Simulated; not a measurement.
System: InSb.

Method: relaxed lattice of one prototype by several density functionals, zero stress, symmetry kept, spin-unpolarised plane waves.

- prototype: wurtzite
- atoms in cell: 4
- periodic directions: 3

Describe the result: the volume per atom by functional. The cases: LDA; PBE; PBEsol; HSE06; r2SCAN.

The least value, 33.573 Å³, is that of LDA, and the largest, 36.578 Å³, that of PBE.

| functional | volume per atom (Å³) | lattice constant a (Å) | lattice constant c (Å) |
| --- | --- | --- | --- |
| LDA | 33.573 | 4.552 | 7.483 |
| PBE | 36.578 | 4.684 | 7.700 |
| PBEsol | 34.658 | 4.601 | 7.562 |
| HSE06 | 35.034 | 4.620 | 7.580 |
| r2SCAN | 35.239 | 4.625 | 7.610 |

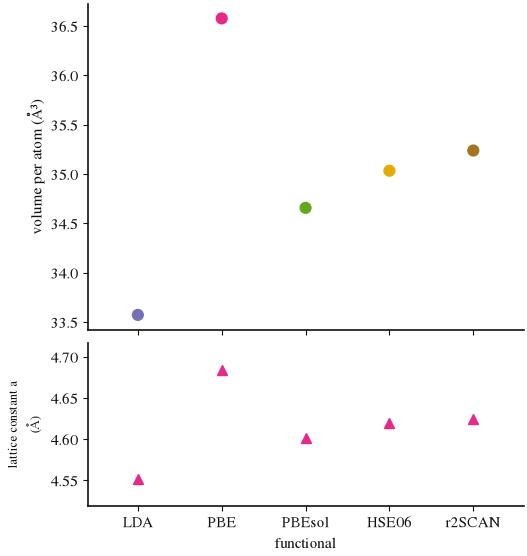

Time and hardware: 5 timed runs behind this (inputs of 4 atoms) took 20 s to 5.4 min of wall time each (median 22 s), on 2 threads of Arm Neoverse V1. The hosts were shared, so the times are rough. The program was a development build.
